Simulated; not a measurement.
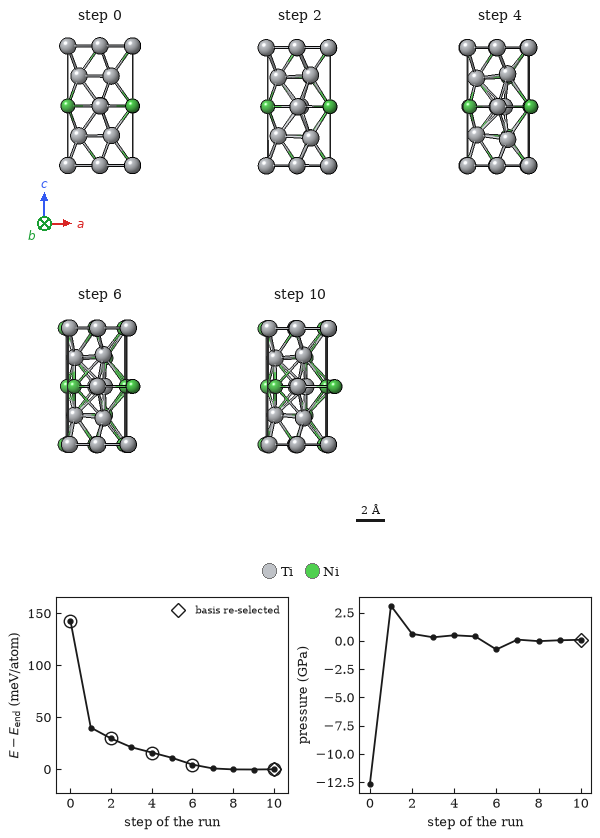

Frames of a relaxation of solid TiNi (a generated structure, set up in P1) (coarse preliminary run), marked on the history of the run. Style: ball-and-stick. Shown: the cell of the calculation (origin shifted), along the b axis.

Case: elements placed on the hcp lattice with unlike neighbours.

Computed with DFT PBEsol, scalar-relativistic, plane waves, PAW.

Input file:
```yaml
crystal:
  lattice:
    - [2.73345508, -4.73448306, 0.0]
    - [2.73345508, 4.73448306, 0.0]
    - [0.0, 0.0, 8.74705624]
  atoms:
    - { symbol: Ti, position: [0.3396675365, 0.1749433793, 0.1277805093] }
    - { symbol: Ti, position: [0.3345862906, 0.1612448428, 0.6244113816] }
    - { symbol: Ti, position: [0.8347342413, 0.1652915344, 0.1247761586] }
    - { symbol: Ti, position: [0.8379927628, 0.1734060695, 0.6256781308] }
    - { symbol: Ti, position: [0.167966959, 0.3324262933, 0.3784432546] }
    - { symbol: Ti, position: [0.6663707013, 0.8307223573, 0.876198528] }
    - { symbol: Ti, position: [0.166877169, 0.8284031612, 0.3745856119] }
    - { symbol: Ti, position: [0.1627977713, 0.8281420548, 0.8773709647] }
    - { symbol: Ni, position: [0.3277785131, 0.6651518574, 0.125075356], spin: 2.0 }
    - { symbol: Ni, position: [0.335263432, 0.663096463, 0.620944889], spin: 2.0 }
    - { symbol: Ni, position: [0.8357953733, 0.6660026562, 0.1201670848], spin: 2.0 }
    - { symbol: Ni, position: [0.8309481185, 0.6624652443, 0.6240443493], spin: 2.0 }
    - { symbol: Ni, position: [0.6676821665, 0.3323832727, 0.3734967642], spin: 2.0 }
    - { symbol: Ni, position: [0.662537615, 0.3325298099, 0.8771935952], spin: 2.0 }
    - { symbol: Ni, position: [0.1623848413, 0.3282694021, 0.8788157654], spin: 2.0 }
    - { symbol: Ni, position: [0.6657550694, 0.8388780153, 0.37510092], spin: 2.0 }
  symmetry: { detect: false }
basis:
  ecutwfc: 420
kpoints:
  mp_grid: { grid: [3, 3, 2], shift: [0.0, 0.0, 0.5] }
hamiltonian:
  xc: pbesol
scf:
  occupations: { method: gaussian, width: 0.1 }
  lower_state_search: "off"
output:
  forces: true
  stress: true
  eigenvalues: true
  populations: true
magnetization:
  spin_polarized: true
relax:
  adjacent_minimum: "off"
  f_tol: 0.04
  max_steps: 50
  cell: { stress_tol: 0.3 }
```

Launched with:
```bash
dft run input.yaml --threads 4 --pin off --max-ram 9216MiB --backend cpu --events-out ev --progress --plain --runs-dir out
```

### Describe the path.

Ti5 moves most relative to the cell: 0.66 Å along [3 2 0]. Largest moves by element: Ti 0.66 Å, Ni 0.60 Å. Cell: a 5.467 → 5.256 Å (−3.9 %), b 5.467 → 5.724 Å (+4.7 %), c 8.747 → 8.491 Å (−2.9 %), γ 120.0° → 125.4°. Volume −8.1 %. Among the contacts that change: Ti5–Ni11 3.886 → 2.887 Å, Ti5–Ni12 3.804 → 2.889 Å, Ti1–Ni16 3.855 → 3.071 Å, Ti1–Ti6 3.874 → 3.196 Å. The space group (tolerance 0.01 Å) goes from P1 (No. 1) to Pm (No. 6). Over 9 accepted moves (10 points after the start) the energy falls by 143 meV per atom. The largest force component goes from 1.1 to 0.034 eV/Å. The pressure goes from −12.69 to 0.10 GPa. The SCF was repeated once at an unchanged geometry on a basis and grid sized afresh for the cell, which shifted the energy by 0.2 meV per atom at most. The program noted that the starting moments weren't kept. Cost: 5.4 min on 4 threads of Intel(R) Xeon(R) 6975P-C (Granite Rapids), with other jobs on the host, peak memory 1.3 GiB. Energy changes below include the shifts from bases selected anew. From step 0 to 2: Ti8 moves most (0.26 Å), volume −8.8 %, energy −113 meV per atom. From step 2 to 4: Ti5 moves most (0.35 Å), volume +0.5 %, energy −13.5 meV per atom. From step 4 to 6: Ni16 moves most (0.34 Å), volume +0.7 %, energy −11.6 meV per atom. From step 6 to 10: Ni16 moves most (0.11 Å), volume −0.4 %, energy −4.5 meV per atom.

```tsv
step	E − E(0), meV/atom	largest force component, eV/Å	pressure, GPa	volume, Å³/atom	note
0	0.00	1.1445	-12.69	14.150	
1	-102.94	0.4687	3.11	12.690	
2	-113.46	0.3473	0.62	12.907	
3	-121.92	0.1104	0.32	12.971	
4	-126.94	0.3140	0.50	12.970	
5	-132.11	0.4893	0.40	12.988	
6	-138.58	0.4122	-0.76	13.063	
7	-142.27	0.1192	0.11	13.027	
8	-143.21	0.0734	-0.02	13.018	
9	-143.30	0.0344	0.06	13.008	
10	-143.08	0.0343	0.10	13.008	same geometry, new basis
```

Limits of the set-up: the k-point mesh may be coarse for a cell with partly filled bands.
